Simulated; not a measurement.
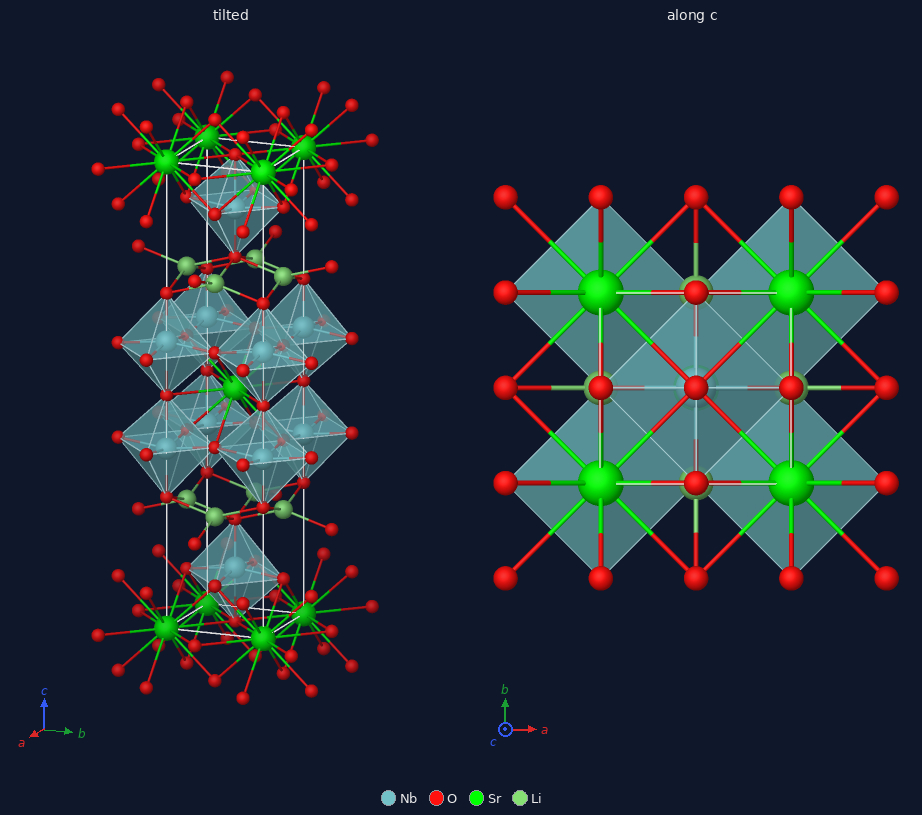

The image is a polyhedral drawing of a crystal, viewed slightly off an axis and along the c axis. The parallelepiped is the conventional unit cell. Some neighbours outside the box are added. Cell: a = 3.91 Å, b = 3.91 Å, c = 18.03 Å, α = 90.00°, β = 90.00°, γ = 90.00°.

Provenance: a generated cell, made by putting these elements into a known structure type (the compound may or may not exist in this form); not relaxed. It was run through an electronic-structure code as a DFT input.

State composition, symmetry and coordination.

The solid is SrLi2Nb2O7. Its lattice is body-centred tetragonal, its space group I4/mmm (No. 139). With Z = 2, the cell contains 2 Sr, 4 Li, 4 Nb, 14 O. The polyhedra are NbO6 octahedra; they share corners. Each Nb atom is coordinated by six O in a distorted octahedral arrangement at about 1.9 to 2.1 Å. Each Sr is bonded to twelve O in a cuboctahedral arrangement at about 2.7 to 2.8 Å. The Li atoms are each bonded to four O at about 2.0 Å. O takes three kinds of site: 4e with four Li and one Nb (about 2.0 Å to Li, 1.9 Å to Nb); 8g with two Nb and two Sr (about 2.0 Å to Nb, 2.7 Å to Sr); 2b with four Sr and two Nb in a distorted octahedral arrangement (about 2.8 Å to Sr, 2.1 Å to Nb). With all bonds counted the structure is a three-dimensional framework. Leaving out the bonds to Li and Sr, what remains is Nb2O7 layers parallel to (001).

All computed values are from DFT, PAW plane waves, r2SCAN. Settings: a basis cut at 500 eV, k-points about 0.23 Å⁻¹ apart, Gaussian smearing of 0.048 eV, no spin polarisation.

Metal or not?

A semiconductor at this level, with a gap of 2.01 eV on the k-mesh.

What does a Bader analysis give?

Sr +1.64 e; Li +0.91 e; Nb +2.89 e; O -1.36 to -1.29 e.

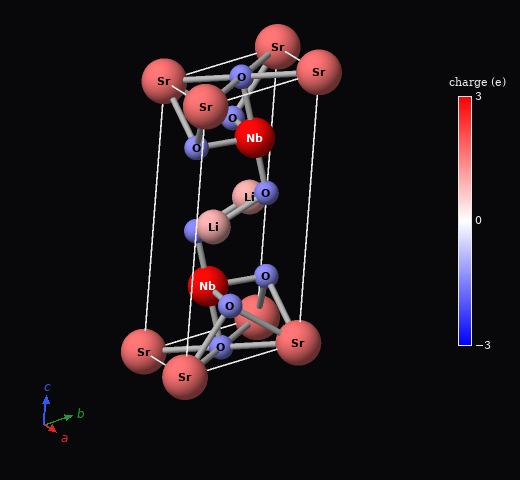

The atoms coloured by those charges. The run's cell of 12 atoms is drawn, so axes and origin can differ from the first picture.

Does the calculation find this structure at rest?

No. The largest force is 0.39 eV/Å, on O. The pressure is 5.2 GPa, so the cell would expand.

Time and hardware: the run behind this (12 atoms in its input) took 2.8 min on one thread (processor not recorded). The program was a development build.
